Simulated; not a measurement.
Consider Ge.

```cif
data_structure
_symmetry_space_group_name_H-M 'P 1'
_symmetry_Int_Tables_number 1
_cell_length_a 4.2771
_cell_length_b 4.2771
_cell_length_c 4.2771
_cell_angle_alpha 90.087
_cell_angle_beta 89.913
_cell_angle_gamma 89.913
_cell_volume 78.24
loop_
_atom_site_label
_atom_site_type_symbol
_atom_site_fract_x
_atom_site_fract_y
_atom_site_fract_z
_atom_site_occupancy
Ge1 Ge 0.50000 0.00000 0.00000 1
Ge2 Ge 0.00000 0.00000 0.50000 1
Ge3 Ge 0.00000 0.50000 0.00000 1
Ge4 Ge 0.50000 0.50000 0.50000 1
```

Space group Fm-3m (the run itself found R-3m); a structure generated by program, which may or may not match a known phase.

These are results of an electronic-structure code, DFT PBE, scalar-relativistic, plane waves, PAW, not measurements.

> Predict the valence pseudo-density and electron localisation function between the atoms.

Ge–Ge (3.02 Å): the density is about 0.16 e/Å³ at the midpoint; the ELF is about 0.35 at the midpoint.

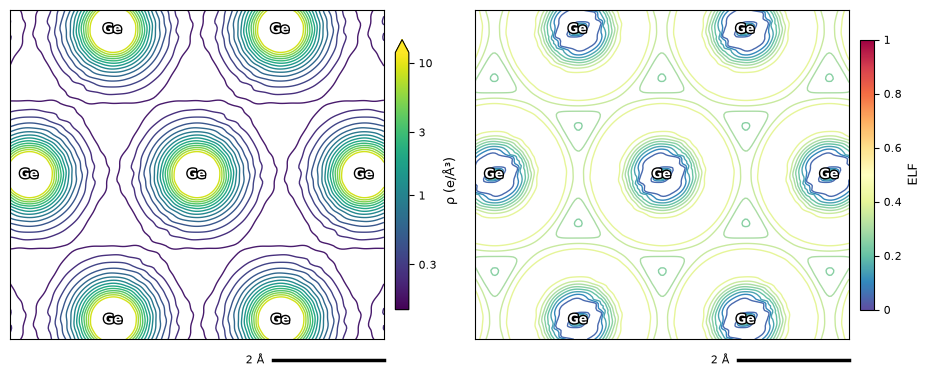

Computed valence pseudo-density and electron localisation function on the (111) plane of the conventional cell, in this order. 

The density is the valence pseudo-density of a PAW calculation; it isn't the true density close to the nuclei.

Run time: the PBE single point behind this took 36 s of wall time on one thread of Arm Neoverse V2, with a peak memory of 0.65 GiB. The command was `dft run input.yaml --threads 1 --pin off --max-ram 2560MiB --backend cpu --events-out ev --progress --plain --runs-dir out`. The host was shared, so the time is rough. The program was a development build.
